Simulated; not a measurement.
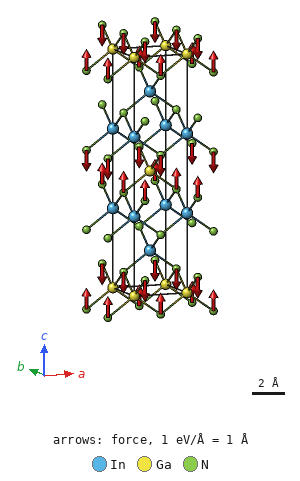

Starting geometry of a crystal of In₂GaN₃ (a generated structure, set up in I-4m2) (coarse preliminary run) with the computed forces as red arrows. The picture is a ball-and-stick view of the conventional cell (2 times the calculation's cell), seen slightly off an axis. Lengths and directions refer to the drawn axes.

Theory: DFT PBE, scalar-relativistic, plane waves, PAW. Set-up: plane-wave cutoff 420 eV; k-point mesh 6 × 6 × 6; occupations gaussian; smearing width 0.1 eV; no spin polarisation; cell and atoms relaxed; force threshold 0.04 eV/Å; at most 70 steps.

**What follows when this structure is relaxed?**

It isn't relaxed: the largest force vector, on N atoms, is 1.41 eV/Å. The atoms end up moving mostly along the starting forces (cosine between the two patterns 0.96). After 4 accepted moves (6 points after the start) the energy has fallen by 0.919 eV per cell of the calculation. Largest force component: 1.4 eV/Å at the start, 0.014 eV/Å at the end. The pressure goes from −11.98 to 0.07 GPa. At 2 points the geometry stayed and the basis and grid were re-selected for the new cell (energy shift of 17.3 meV per cell of the calculation at most each time). The largest moves relative to the cell, 0.18 Å, are those of N atoms. By element the largest moves are N 0.18 Å, In 0.09 Å. Ga stays in place. The drawn cell changes as follows: a = b 3.617 → 3.439 Å (−4.9 %), c 15.348 → 14.738 Å (−4.0 %); the volume changes by −13.2 %. Some distances before and after: Ga–N 2.215 → 2.012 Å, In–N 2.215 → 2.165 Å. Bond angles that change, for instance: N–Ga–N 109.5° → 117.5°, Ga–N–Ga 109.5° → 117.5°, In–N–In 109.5° → 104.8°. The space group stays I-4m2 (No. 119). The run took 2.4 min on 1 thread of AMD EPYC 7571, on a shared host, peak memory 0.46 GiB.
